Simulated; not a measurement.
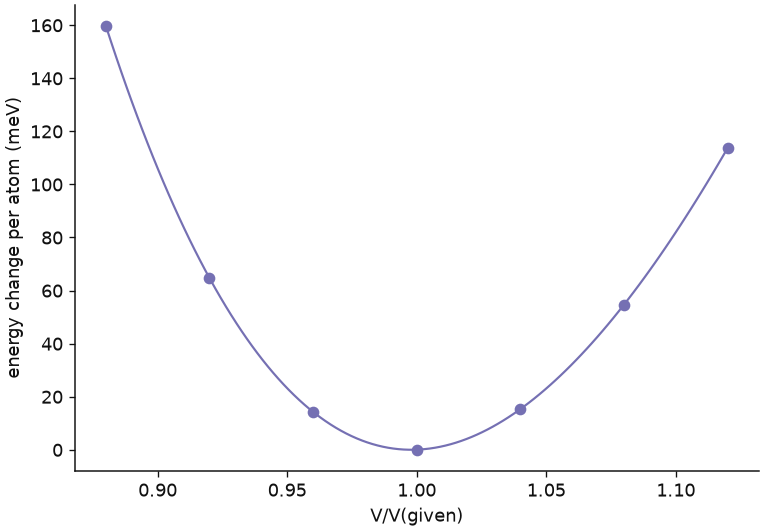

Figure. Energy change per atom against V/V(given) for Cr, space group Fm-3m (No. 225).

V(given) is 11.48 Å³/atom.

A third-order Birch–Murnaghan fit gives V0 = 11.45 Å³/atom, B0 = 259 GPa and B′ = 4.1. The energy change per atom is 160 meV at V/V(given) 0.88 and 114 meV at 1.12; the lowest computed point is at V/V(given) 1.00 (0 meV), in a single well.

How it was computed, with an electronic-structure code: plane-wave DFT, scalar-relativistic PAW made under PBE with cores redone for the functional, no dispersion; the given relaxed cell is scaled uniformly, energy at zero smearing counts from the unscaled cell, pressure at the given Fermi-Dirac smearing is positive in compression. Level: PBEsol, no spin polarisation.

- wave cutoff: 420 eV
- smearing width: 0.1 eV
- k mesh: 25×25×25

Cell as given: a = 2.532 Å, b = 2.532 Å, c = 2.532 Å, α = 60.00°, β = 60.00°, γ = 60.00°; 1 atom.

Limits of the calculation: held non-magnetic: a magnetic state may lie lower.

One of the inputs:
```
crystal:
  lattice:
    - [0.0, 1.7660958002, 1.7660958002]
    - [1.7660958002, 0.0, 1.7660958002]
    - [1.7660958002, 1.7660958002, 0.0]
  atoms:
    - { symbol: Cr, position: [0.0, 0.0, 0.0] }
hamiltonian:
  xc: pbesol
  pseudopotentials:
    kind: paw
    paw:
      Cr: "pseudopotentials/Cr.paw"
basis:
  ecutwfc: 420
  fft_grid_basis: typed
kpoints:
  mp_grid: { grid: [25, 25, 25], shift: [0, 0, 0] }
magnetization:
  spin_polarized: false
scf:
  occupations: { method: fermi_dirac, width: 0.1 }
output:
  stress: true
```

Run times: 7 timed runs behind this (PBEsol equation of state) took 2.2 to 3.3 s of wall time each (median 2.4 s), on 2 threads (processor not recorded). The program was a development build.
